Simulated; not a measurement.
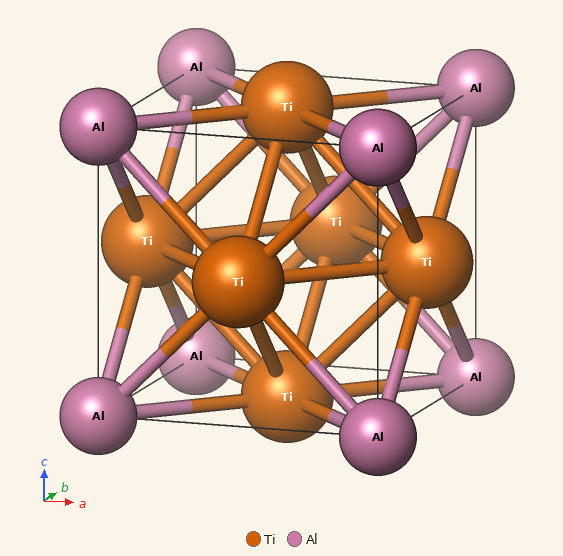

Ball-and-stick drawing of the structure, looking slightly off an axis. The conventional unit cell is outlined; an atom on or near a face, edge or corner is repeated at each equivalent position. Cell: a = 4.05 Å, b = 4.05 Å, c = 4.05 Å, α = 90.00°, β = 90.00°, γ = 90.00°.

Starting structure: a random cell made by a generator, so it need not be a real form of the compound. Earlier steps of the study may have refined or changed the cell and positions. An electronic-structure calculation with the program was run on it.

### Describe the arrangement of the atoms.

Chemical formula Ti$_{3}$Al. Space group: Pm-3m (No. 221). Lattice: primitive cubic. Type of structure: Cu₃Au (L1₂) type. The cell comprises 1 formula unit: 3 Ti, 1 Al. Ti bonds to eight Ti and four Al in a cuboctahedral arrangement (about 2.9 Å to Ti, 2.9 Å to Al). The neighbours of Al are twelve Ti in a cuboctahedral arrangement at about 2.9 Å. The bonds build a three-dimensional framework.

Calculation details: DFT r2SCAN, scalar-relativistic, plane waves, PAW; wavefunction cutoff 500 eV, a 12×12×12 mesh of k-points, Gaussian smearing of 0.1 eV, no spin polarisation.

### Is the electronic structure metallic or gapped?

No gap: in this calculation bands cross the Fermi level.

### List the Bader charges.

Ti +0.45 e; Al -1.36 e.

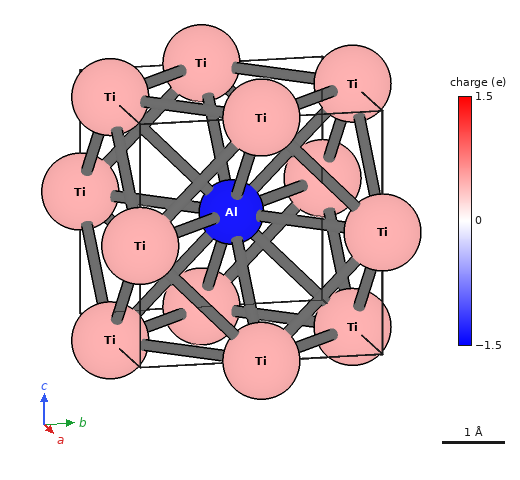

The atoms coloured by those charges. The run's cell of 4 atoms is drawn, so axes and origin can differ from the first picture.

### Is this the optimised geometry for these settings?

No. All forces vanish to within 0.01 eV/Å. The pressure is -0.9 GPa, so the cell would contract.

Time and hardware: the r2SCAN single point behind this (4 atoms in its input) took 28 s on one thread of Intel Xeon Platinum 8559C (Emerald Rapids), with a peak memory of 0.61 GiB. The command was `dft run input.yaml --threads 1 --pin off --max-ram 2560MiB --backend cpu --events-out ev --progress --plain --runs-dir out`. The host was shared, and the program was a development build.
